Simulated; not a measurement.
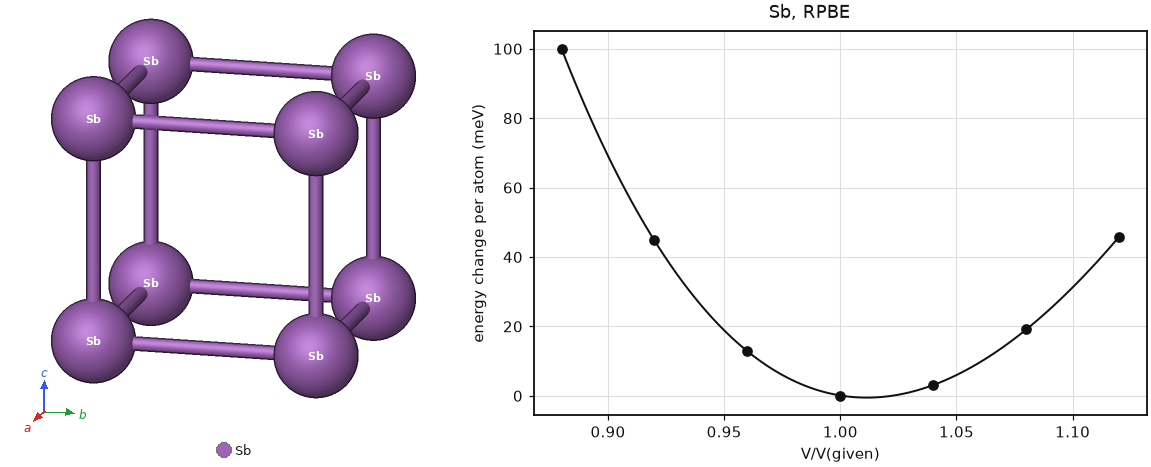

The picture above shows the energy change per atom against V/V(given) for Sb, space group Pm-3m (No. 221). The conventional cell is drawn beside the plot.

Starting cell:
```
Sb
1.0
     3.12988    0.00000    0.00000
     0.00000    3.12988    0.00000
     0.00000    0.00000    3.12988
Sb
1
Direct
  0.00000 0.00000 0.00000
```

How it was computed, with an electronic-structure code: plane-wave DFT, scalar-relativistic PAW made under PBE with cores redone for the functional, no dispersion; the given relaxed cell is scaled uniformly, energy at zero smearing counts from the unscaled cell, pressure at the given Fermi-Dirac smearing is positive in compression. Level: RPBE, no spin polarisation.

- wave cutoff: 420 eV
- smearing width: 0.1 eV
- k mesh: 11×11×11

V(given) is 30.66 Å³/atom.

This calculation gives: equilibrium volume 31.01 Å³/atom and bulk modulus 49.1 GPa.

Now the level changes from RPBE to LDA, each curve being scaled from that level's own relaxed cell. The second calculation uses k mesh 12×12×12. How do these quantities change?

The equilibrium volume falls from 31.01 to 28.11 Å³/atom (−9.4 %) and the bulk modulus rises from 49.1 to 63.7 GPa (+30 %). As usual, the local density approximation binds more tightly than this gradient-corrected functional.

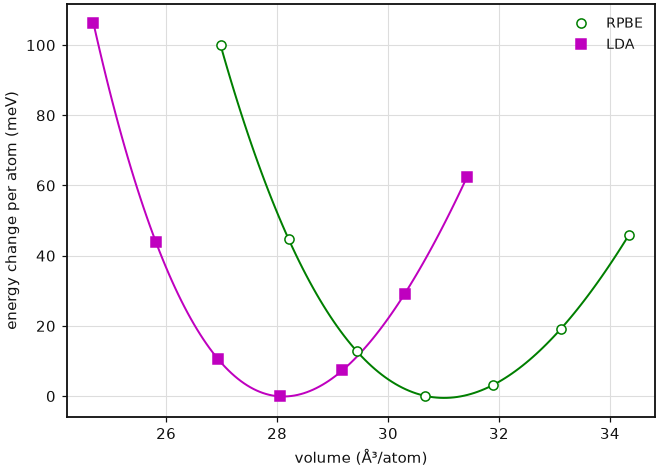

The two results together.

V0 and the bulk modulus come from third-order Birch–Murnaghan fits.

Time and hardware: 14 timed runs behind this needed 0.87 to 2.9 s of wall time each (median 1.6 s), on 2 threads of AMD EPYC 7571 or Intel Xeon Platinum 8259CL (Skylake/Cascade Lake). Launch command of the longest: `dft run input.yaml --threads 2 --pin off --max-ram 5120MiB --backend cpu --events-out ev --progress --plain --runs-dir out`. The hosts were shared with other jobs. The program was a development build.
